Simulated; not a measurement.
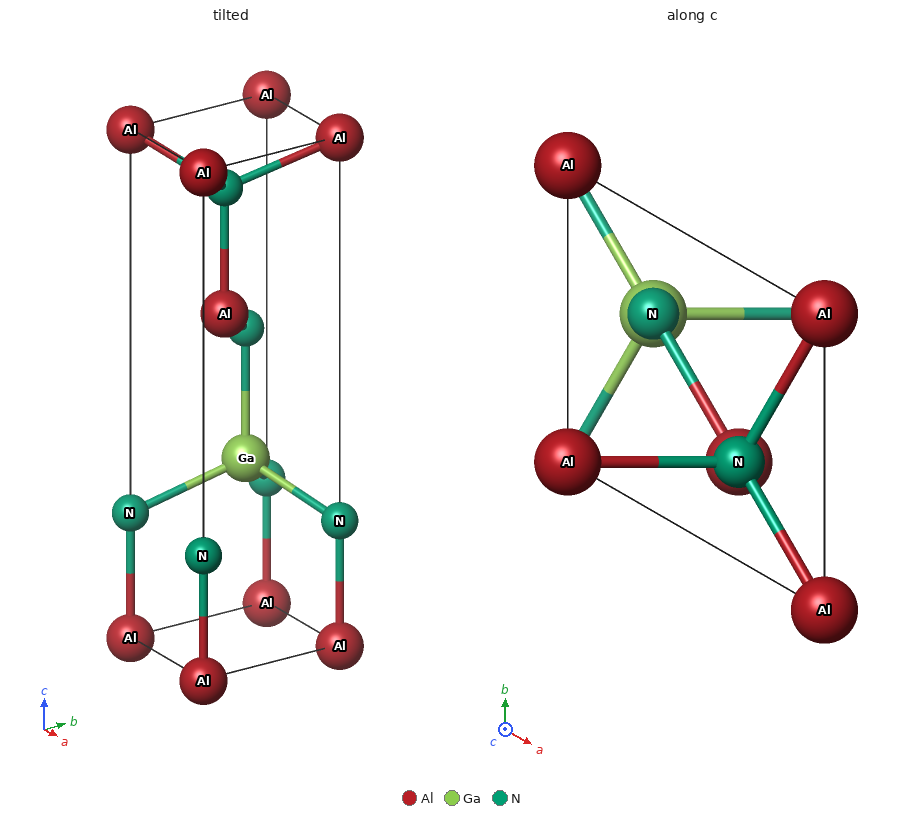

The crystal in a ball-and-stick representation, seen slightly off an axis and along the c axis. One conventional unit cell is outlined, and atoms on its boundary appear in each equivalent place.

Al2GaN3, space group P3m1 (No. 156), a = 3.120 Å, b = 3.120 Å, c = 7.644 Å, α = 90.00°, β = 90.00°, γ = 120.00°. It goes back to a structure type filled with these elements by a generator (whether the compound takes this form wasn't checked). Earlier steps of the study, as a rule a relaxation of our own, may have changed the cell and positions, so they can lie some per cent off the listed ones. An electronic-structure calculation with the program was run on it.

This one geometry was computed with an electronic-structure code (DFT, plane waves, PAW) at five levels of theory: HSE06, PBE with spin-orbit coupling, r2SCAN, PBE0 and PBE. It was relaxed beforehand with r2SCAN.

> Which level gives the highest pressure at this volume, and what does that say about its equilibrium volume?

Highest: PBE with spin-orbit coupling (5.2 GPa) and PBE (5.2 GPa), which points to the largest equilibrium volume. Lowest, with the smallest volume: HSE06 (-0.4 GPa) and PBE0 (-0.5 GPa). Levels within 0.5 GPa of each other can't be told apart.

> How does the band gap change with the level of theory?

PBE with spin-orbit coupling: a gap of 3.00 eV, direct; PBE: a gap of 3.01 eV, direct; r2SCAN: a gap of 3.54 eV, direct; HSE06: a gap of 4.25 eV, indirect; PBE0: a gap of 4.98 eV, indirect.

> Collect the results in a table.

| level | cutoff (eV) | k-mesh of the run's cell | gap (eV) | pressure (GPa) |
| --- | --- | --- | --- | --- |
| HSE06 | 420 | 6×6×2 | 4.25 | -0.4 |
| PBE with spin-orbit coupling | 420 | 12×12×4 | 3.00 | 5.2 |
| r2SCAN | 500 | 12×12×4 | 3.54 | 0.0 |
| PBE0 | 420 | 6×6×2 | 4.98 | -0.5 |
| PBE | 420 | 12×12×4 | 3.01 | 5.2 |

Gaps are taken on the k-mesh, the band path or extra points of each run.

Time and hardware: 5 timed runs behind this (inputs of 6 atoms) took 5.7 to 42 s of wall time each (median 25 s), on 4 threads of Arm Neoverse V1. Of these: PBE band structure, 5.7 s; r2SCAN single point, 7.8 s; HSE06 single point, 40 s; PBE0 single point, 42 s. Launch command: `dft run input.yaml --threads 4 --pin off --max-ram 6451MiB --backend cpu --events-out ev --progress --plain --runs-dir out`. This isn't a like-for-like benchmark. The hosts were shared, and the program was a development build.
